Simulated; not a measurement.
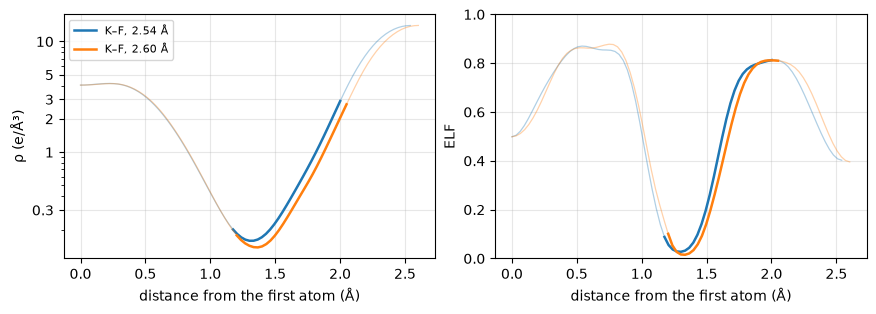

*KF. Valence electron density and electron localisation function along straight lines between neighbouring atoms. Thin, pale parts lie inside the atomic spheres.*

Space group P6₃mc; started from the 4H polytype prototype, which need not be the ambient phase.

Level of theory: DFT, r2SCAN+rVV10, plane waves, PAW.

In a PAW calculation such maps are meaningful between the atoms, not at the nuclei.

### What kind of bonding do the profiles show?

K–F (2.54 Å): ρ at the midpoint is about 0.16 e/Å³; the ELF is about 0 at the midpoint (a largely ionic contact).
K–F (2.60 Å): the density is about 0.14 e/Å³ at the midpoint; the ELF is about 0 at the midpoint: a closed-shell, largely ionic contact.

Time and hardware: the r2SCAN+rVV10 single point behind this (8 atoms in its input) needed 55 s of wall time on 4 threads of Intel Xeon at 2.5 GHz (Skylake/Cascade Lake), with a peak memory of 1.1 GiB. The host was shared, and the program was a development build.
